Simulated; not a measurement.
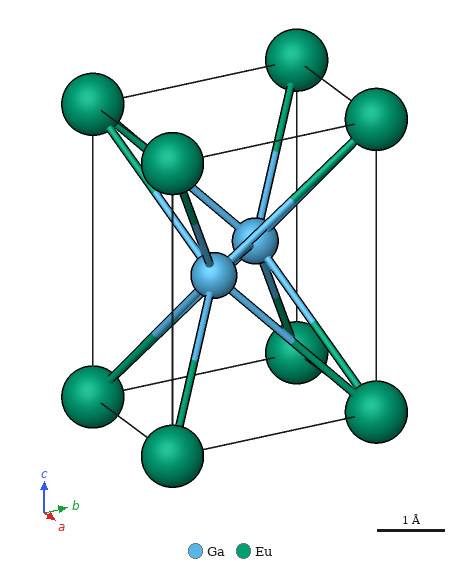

An orthographic ball-and-stick view of the structure, slightly off an axis. The conventional unit cell is outlined; an atom on or near a face, edge or corner is repeated at each equivalent position. Cell: a = 4.40 Å, b = 4.40 Å, c = 4.50 Å, α = 90.00°, β = 90.00°, γ = 120.00°.

About the cell: it is a generated cell, made by putting these elements into a known structure type (the compound may or may not exist in this form), and it is unrelaxed. It was the input of a calculation with the program.

Q: Characterise what is shown.

A: The solid is EuGa₂. Space group P6/mmm (No. 191), lattice primitive hexagonal. The arrangement is known as AlB₂ type. In the cell are 1 Eu, 2 Ga, which makes 1 formula unit. The coordination shell of Ga holds six Eu and three Ga (about 3.4 Å to Eu, 2.5 Å to Ga). The coordination shell of Eu holds twelve Ga at about 3.4 Å. The bonds build a three-dimensional framework.

Computational set-up: DFT, PAW plane waves, PBE+U, a cutoff energy of 420 eV, k-points about 0.28 Å⁻¹ apart, Fermi-Dirac smearing of 0.1 eV, U_eff = 6.03 eV on Eu f, collinear spins.

Q: Which atoms carry magnetic moments in this run, and how do they order?

A: The state reached is ferromagnetic. Sizes: Eu 7.0 μB; net moment 14.6 μB in the run's cell of 6 atoms.

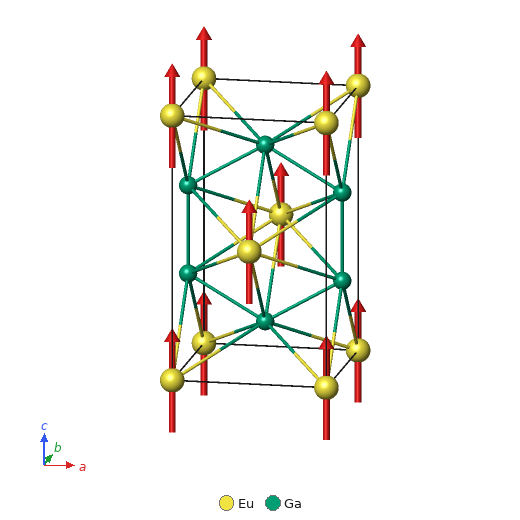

Site moments above 0.25 μB as arrows, small induced ones on non-metal atoms left out (red along the largest or up, blue against, purple across). The run's cell of 6 atoms is drawn in a reduced setting, so axes and origin can differ from the first picture.

Q: What does the calculation say: metal or gapped?

A: No gap: in this calculation bands cross the Fermi level.

Q: Give the Bader charge of each element.

A: Eu +1.17 e; Ga -0.59 e.

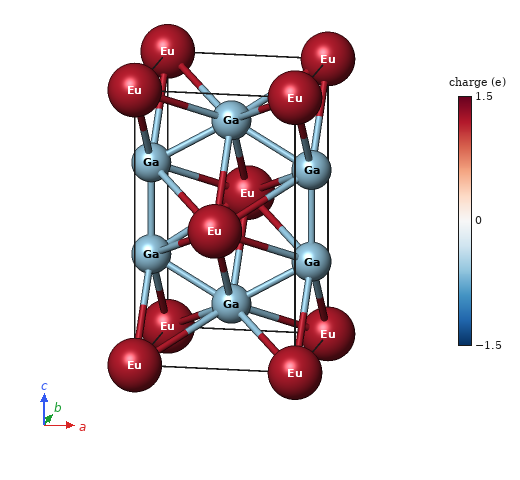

The atoms coloured by those charges. The run's cell of 6 atoms is drawn in a reduced setting, so axes and origin can differ from the first picture.

Q: Has the structure come to rest?

A: Nearly. All forces vanish to within 0.01 eV/Å. The pressure is -0.2 GPa.

Cost: the run behind this (6 atoms in its input) took 1.7 min of wall time on one thread (processor not recorded). The program was a development build.
